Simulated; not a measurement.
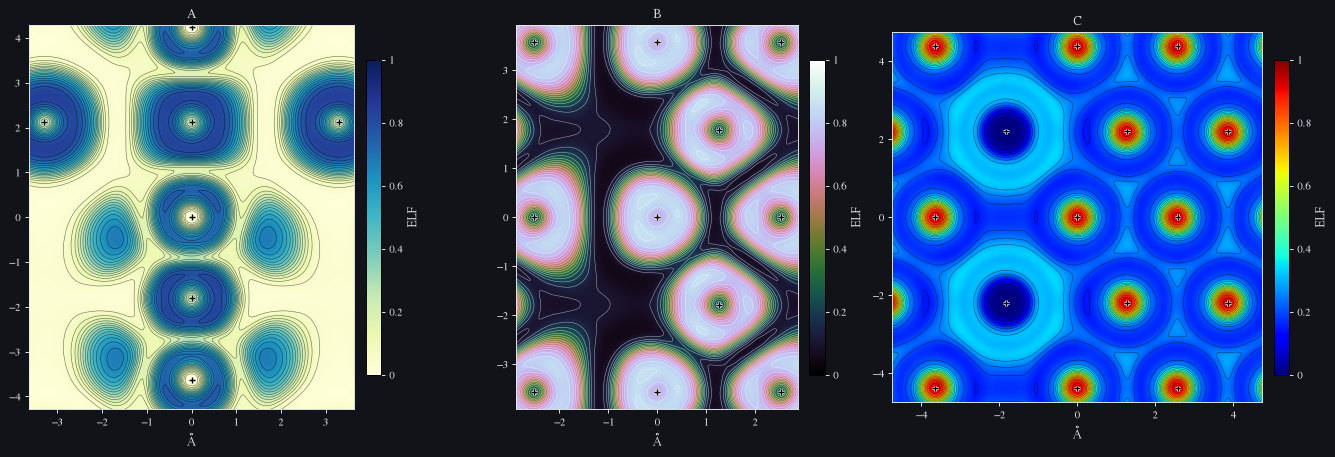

The ELF of 3 systems, each on a plane through atoms (crosses mark nuclei in the plane).

The calculation used an electronic-structure code, DFT PBE, scalar-relativistic, plane waves, PAW.

System 1: Cu5Sn, the (110) plane of the conventional cell. Space group P4/mmm; a structure generated by program, which may or may not match a known phase; computed without spin polarisation.

```
CELL_PARAMETERS angstrom
3.10470 0.00000 0.00000
0.00000 3.10470 0.00000
0.00000 0.00000 8.78607
ATOMIC_POSITIONS crystal
Cu 0.00000 0.00000 0.20790
Cu 0.50000 0.50000 0.35188
Cu 0.00000 0.00000 0.50000
Cu 0.50000 0.50000 0.64812
Cu 0.00000 0.00000 0.79210
Sn 0.50000 0.50000 0.00000
```

System 2: Ta2O5, the (100) plane of the conventional cell. Space group R-3m; a structure generated by program, which may or may not match a known phase.

```yaml
crystal:
  lattice:
    - [6.56693, 0.00000, 0.00000]
    - [-3.28346, 5.68713, 0.00000]
    - [0.00000, 0.00000, 7.87544]
  atoms:
    - { symbol: Ta, position: [0.00000, 0.00000, 0.23018] }
    - { symbol: Ta, position: [0.66667, 0.33333, 0.56351] }
    - { symbol: Ta, position: [0.33333, 0.66667, 0.89685] }
    - { symbol: Ta, position: [0.66667, 0.33333, 0.10315] }
    - { symbol: Ta, position: [0.33333, 0.66667, 0.43649] }
    - { symbol: Ta, position: [0.00000, 0.00000, 0.76982] }
    - { symbol: O, position: [0.00000, 0.00000, 0.00000] }
    - { symbol: O, position: [0.66667, 0.33333, 0.33333] }
    - { symbol: O, position: [0.33333, 0.66667, 0.66667] }
    - { symbol: O, position: [0.33333, 0.66667, 0.16667] }
    - { symbol: O, position: [0.00000, 0.00000, 0.50000] }
    - { symbol: O, position: [0.66667, 0.33333, 0.83333] }
    - { symbol: O, position: [0.83333, 0.66667, 0.16667] }
    - { symbol: O, position: [0.50000, 0.00000, 0.50000] }
    - { symbol: O, position: [0.16667, 0.33333, 0.83333] }
    - { symbol: O, position: [0.33333, 0.16667, 0.16667] }
    - { symbol: O, position: [0.00000, 0.50000, 0.50000] }
    - { symbol: O, position: [0.66667, 0.83333, 0.83333] }
    - { symbol: O, position: [0.83333, 0.16667, 0.16667] }
    - { symbol: O, position: [0.50000, 0.50000, 0.50000] }
    - { symbol: O, position: [0.16667, 0.83333, 0.83333] }
```

System 3: HfO2, the (011) plane of the conventional cell. Space group F-43m; a structure generated by program, which may or may not match a known phase.

Match each panel to its system.

Answer. Panel A is system 2, Ta2O5: the plane holds Ta and O. Ta–O (1.81 Å): the ELF peaks at about 0.80 in the valence shell of O, 0.5 Å from its nucleus, and drops to about 0.30 between the two atoms (no shared electron pair shows on this line). Panel B is system 3, HfO2: the plane holds Hf and O. Hf–O (2.19 Å): the ELF peaks at about 0.85 in the valence shell of O, 0.7 Å from its nucleus, and is about 0.20 at the midpoint: no shared electron pair shows on this line. Panel C is system 1, Cu5Sn: the plane holds Cu and Sn. Cu–Cu (2.53 Å): the ELF is about 0.20 at the midpoint: no shared electron pair shows on this line.

Cost: 3 timed runs behind this (PBE cell relaxation; inputs of 3 to 7 atoms) took 28 s to 9.9 min of wall time each, on one thread of Intel Xeon at 2.5 GHz (Skylake/Cascade Lake). Launch command: `dft run input.yaml --threads 1 --pin off --max-ram 2560MiB --backend cpu --events-out ev --progress --plain --runs-dir out`. The hosts were shared, and the program was a development build.
